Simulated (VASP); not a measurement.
## Two runs on AlN

System: AlN (P6₃mc, 4 atoms in the cell).
Method of the first run: DFT, PBE, plane waves, PAW (VASP 6.6.1).

The structure was built on a prototype by a generator. The geometry comes from this level: r2SCAN (a point of a series of strains). 

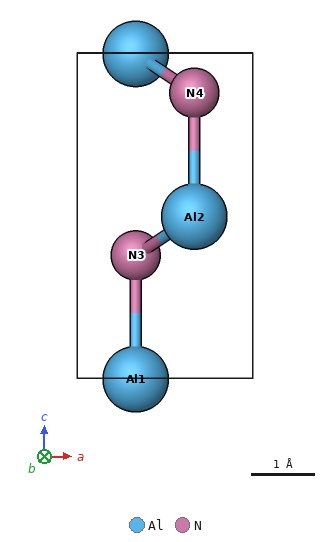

Fig. 1: The structure as given in the input (ball-and-stick view of the cell of the calculation, along the b axis; atoms are numbered from 1 in the order of the input). Near neighbours in the crystal (not all of them lie inside the picture): Al has 4 N at 1.97 to 1.98 Å; N has 4 Al at 1.97 to 1.98 Å.

INCAR, the first run:
```
ENCUT = 520.000000
SIGMA = 0.020000
EDIFF = 1.00e-07
GGA = PE
PREC = Accurate
IBRION = -1
ISIF = 2
ISMEAR = -1
NBANDS = 16
NELM = 120
NSW = 0
LASPH = .TRUE.
LCHARG = .FALSE.
LWAVE = .FALSE.
LREAL = .FALSE.
```

KPOINTS, the first run:
```
KPOINTS created by Atomic Simulation Environment
0
Gamma
12 12 6
0 0 0
```

KPOINTS_OPT, the first run:
```
special points
6
Reciprocal
0.0000000000 0.0000000000 0.0000000000 1
0.5000000000 0.0000000000 0.0000000000 1
0.3333333333 0.3333333333 0.0000000000 1
0.0000000000 0.0000000000 0.5000000000 1
0.5000000000 0.0000000000 0.5000000000 1
0.3333333333 0.3333333333 0.5000000000 1
```

POSCAR, the first run:
```
Al N
 1.0000000000000000
     3.2452523039688348    0.0000000000000000    0.0000000000000000
    -1.6226261519844174    2.8104709369269898    0.0000000000000000
     0.0000000000000000    0.0000000000000000    5.2006367362999999
 Al  N
   2   2
Cartesian
 -0.0000000000000000  1.8736472912846600 -0.0145913401662472
  1.6226261519844174  0.9368236456423300  2.5857270279837525
 -0.0000000000000000  1.8736472912846600  1.9648301162787469
  1.6226261519844174  0.9368236456423300  4.5651484844287467
```

Command:
```bash
mpirun -np 1 vasp_std
```

Hardware: 1 CPU thread, shared host.

OSZICAR and lines of OUTCAR (the first run):
```
N       E                     dE             d eps       ncg     rms          rms(c)
DAV:   1     0.425320959331E+02    0.42532E+02   -0.71067E+03  2432   0.880E+02
DAV:   2    -0.299462539351E+02   -0.72478E+02   -0.65892E+02  3456   0.180E+02
DAV:   3    -0.337973517384E+02   -0.38511E+01   -0.38378E+01  3064   0.427E+01
DAV:   4    -0.338235159191E+02   -0.26164E-01   -0.26162E-01  2976   0.407E+00
DAV:   5    -0.338238843120E+02   -0.36839E-03   -0.36839E-03  3168   0.483E-01    0.114E+01
DAV:   6    -0.294791546428E+02    0.43447E+01   -0.10824E+01  2968   0.230E+01    0.394E+00
DAV:   7    -0.295085502984E+02   -0.29396E-01   -0.56717E-01  2544   0.539E+00    0.278E+00
DAV:   8    -0.295018119554E+02    0.67383E-02   -0.79897E-02  2672   0.260E+00    0.791E-01
DAV:   9    -0.294949466801E+02    0.68653E-02   -0.14620E-02  3120   0.903E-01    0.286E-01
DAV:  10    -0.294957013834E+02   -0.75470E-03   -0.31789E-03  2760   0.351E-01    0.175E-01
DAV:  11    -0.294955652439E+02    0.13614E-03   -0.25479E-04  2896   0.121E-01    0.435E-02
DAV:  12    -0.294955691561E+02   -0.39122E-05   -0.18002E-05  2696   0.336E-02    0.790E-03
DAV:  13    -0.294955690420E+02    0.11407E-06   -0.63281E-06  3000   0.186E-02    0.651E-03
DAV:  14    -0.294955690635E+02   -0.21501E-07   -0.47833E-07  2776   0.584E-03
   1 F= -.29495569E+02 E0= -.29495569E+02  d E =-.430882E-12
       N       E                     dE             ncg
DAV:   1     0.268932273963E+04   -0.21873E+04      192
DAV:   2     0.229962063473E+04   -0.38970E+03      256
DAV:   3     0.227966536391E+04   -0.19955E+02      264
DAV:   4     0.227951172701E+04   -0.15364E+00      200
DAV:   5     0.227950930633E+04   -0.24207E-02      264
DAV:   6     0.227950924475E+04   -0.61580E-04      224
DAV:   7     0.227950924276E+04   -0.19819E-05      264
DAV:   8     0.227950924273E+04   -0.37742E-07      184
[... from OUTCAR:]
   NELECT =      16.0000    total number of electrons
 E-fermi :   5.4216
  free  energy   TOTEN  =       -29.4955690635 eV
  energy  without entropy=      -29.4955690635  energy(sigma->0) =      -29.49556906
```

For the second run the input was changed thus:
```diff
-SIGMA = 0.020000
+SIGMA = 0.010000
-GGA = PE
+ALGO = Normal
+METAGGA = R2SCAN
-ISMEAR = -1
+ISMEAR = 0
```

How does the second run compare with the first run?

The total energies belong to different methods, so their difference says nothing on which is more stable or more accurate. The gap on the mesh goes from 3.15 to 3.76 eV. The pressure goes from −17.10 to −21.81 GPa. The functional changes from PBE to R2SCAN. The SCF takes 15 iterations against 14.

OSZICAR and lines of OUTCAR (the second run):
```
N       E                     dE             d eps       ncg     rms          rms(c)
DAV:   1     0.324561378186E+02    0.32456E+02   -0.73543E+03  2432   0.911E+02
DAV:   2    -0.424552892331E+02   -0.74911E+02   -0.68090E+02  3440   0.186E+02
DAV:   3    -0.464419035910E+02   -0.39866E+01   -0.39727E+01  3088   0.443E+01
DAV:   4    -0.464702848368E+02   -0.28381E-01   -0.28379E-01  2960   0.432E+00
DAV:   5    -0.464707064222E+02   -0.42159E-03   -0.42158E-03  3176   0.526E-01    0.116E+01
DAV:   6    -0.376683620777E+02    0.88023E+01   -0.82662E+00  2848   0.196E+01    0.469E+00
DAV:   7    -0.379711521062E+02   -0.30279E+00   -0.93933E-01  2792   0.627E+00    0.314E+00
[...]
   1 F= -.38013847E+02 E0= -.38013847E+02  d E =-.593590E-49
       N       E                     dE             ncg
DAV:   1     0.266488195338E+04   -0.22118E+04      192
DAV:   2     0.225441015058E+04   -0.41047E+03      264
DAV:   3     0.223443368588E+04   -0.19976E+02      256
DAV:   4     0.223427968382E+04   -0.15400E+00      208
DAV:   5     0.223427700886E+04   -0.26750E-02      272
DAV:   6     0.223427695047E+04   -0.58387E-04      216
DAV:   7     0.223427694865E+04   -0.18157E-05      256
DAV:   8     0.223427694860E+04   -0.57053E-07      192
[... from OUTCAR:]
   NELECT =      16.0000    total number of electrons
 E-fermi :   4.8220
  free  energy   TOTEN  =       -38.0138471550 eV
  energy  without entropy=      -38.0138471550  energy(sigma->0) =      -38.01384715
```

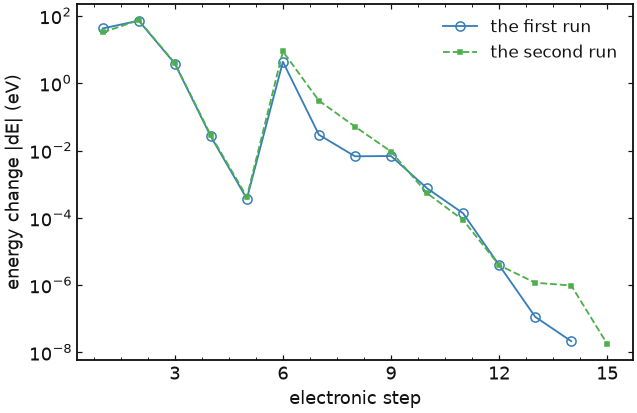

Fig. 2: Convergence of the two runs: energy change |dE| against the electronic step. The first run takes 14 steps in all, and the second run takes 15.

The two runs side by side:

| quantity | the first run | the second run |
| --- | --- | --- |
| outcome | converged | converged |
| free energy per atom (eV) | −7.3739 | −9.5035 |
| gap on the mesh (eV) | 3.15 | 3.76 |
| pressure (GPa) | −17.10 | −21.81 |
| largest force (eV/Å) | 0.009 | 0.001 |
| SCF iterations | 14 | 15 |
| irreducible k-points | 76 | 76 |

For the first run: The cell is under a tension of 17.1 GPa at this level, so it is not at its volume of zero pressure. For the second run: The cell is under a tension of 22 GPa at this level, so it is not at its volume of zero pressure.

Wall times with 4 atoms in the input: PBE single point, 17 s; r2SCAN single point, 61 s. They ran on one MPI rank of Intel Xeon 6975P-C. The times give a sense of scale, and aren't a controlled comparison. The machines were shared with other jobs, which can slow a run.
